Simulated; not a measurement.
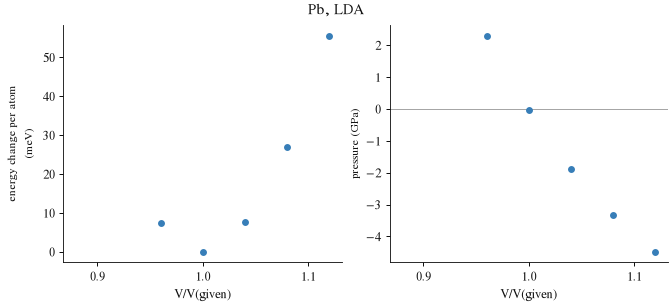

The picture above shows the energy change per atom and pressure against V/V(given) for Pb, space group Im-3m (No. 229).

Starting cell:
```
CELL_PARAMETERS angstrom
-1.93434 1.93434 1.93434
1.93434 -1.93434 1.93434
1.93434 1.93434 -1.93434
ATOMIC_POSITIONS crystal
Pb 0.00000 0.00000 0.00000
```

Calculation: plane-wave DFT, scalar-relativistic PAW made under PBE with cores redone for the functional, no dispersion; the given relaxed cell is scaled uniformly, energy at zero smearing counts from the unscaled cell, pressure at the given Fermi-Dirac smearing is positive in compression. Level: LDA, no spin polarisation.

```
       setting     value
   wave cutoff    420 eV
smearing width    0.1 eV
        k mesh  13×13×13
```

V(given) is 28.95 Å³/atom.

The points at V/V(given) 0.88 and 0.92 are left out of the plot. What values does the calculation give there?

```json
{"V/V(given)": "0.88", "energy change per atom (meV)": "84.36", "pressure (GPa)": "8.98"}
{"V/V(given)": "0.92", "energy change per atom (meV)": "33.79", "pressure (GPa)": "5.23"}
```

Time and hardware: 7 timed runs behind this needed 0.64 to 0.96 s of wall time each (median 0.66 s), on 2 threads (processor not recorded). The program was a development build.
